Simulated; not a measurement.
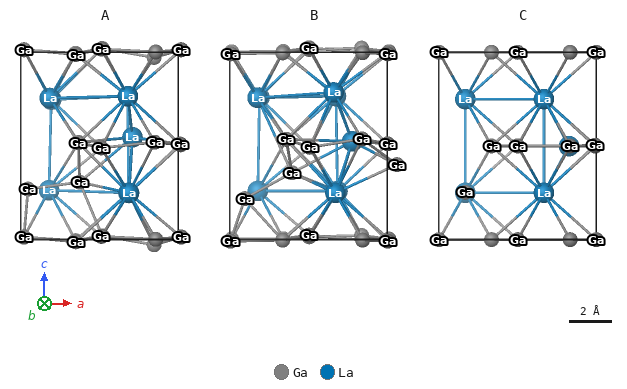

3 geometries from one relaxation of a defect cell of composition LaGa₂, in shuffled order. Style: ball-and-stick. Shown: the cell of the calculation (origin shifted), along the b axis.

Atoms near the defect were shaken at random by about 0.03 Å in each direction, so part of the fall in energy undoes that.

These are results of an electronic-structure code, DFT PBE, scalar-relativistic, plane waves, PAW, not measurements. (plane-wave cutoff 420 eV; k-point mesh 3 × 3 × 3; occupations gaussian; smearing width 0.05 eV; no spin polarisation; atoms relaxed in a fixed cell; force threshold 0.03 eV/Å; at most 40 steps)

Order the frames from highest to lowest energy.

Answer. C, B, A. They are steps 0, 11, 27, at +3.646 eV per cell of the calculation, +0.551 eV per cell of the calculation relative to the last. Over 26 accepted moves (27 points after the start) the energy falls by 3.646 eV per cell of the calculation. The largest force component goes from 3.3 to 0.019 eV/Å. 1 step only repeated the SCF at the same geometry. The forces were under the threshold at step 17, but the run went on from there. The atom that moves furthest is a Ga atom (1.98 Å along [−2 −1 −3]). By element the largest moves are Ga 1.98 Å, La 0.98 Å. The cell doesn't change. Among the contacts that change: Ga–La 3.341 → 5.281 Å, Ga–La 3.357 → 5.252 Å, Ga–Ga 4.474 → 2.773 Å, Ga–La 4.367 → 3.224 Å. New bonds form, among them: Ga–La (4.28 → 3.26 Å), Ga–La (4.37 → 3.22 Å). Among the angles between lasting bonds that change: La–Ga–Ga 119.9° → 64.1°, La–Ga–Ga 119.8° → 65.1°, Ga–Ga–Ga 120.3° → 93.3°. Cost: 16 min on 8 threads of Arm Neoverse V2, with other jobs on the host, peak memory 4.2 GiB.
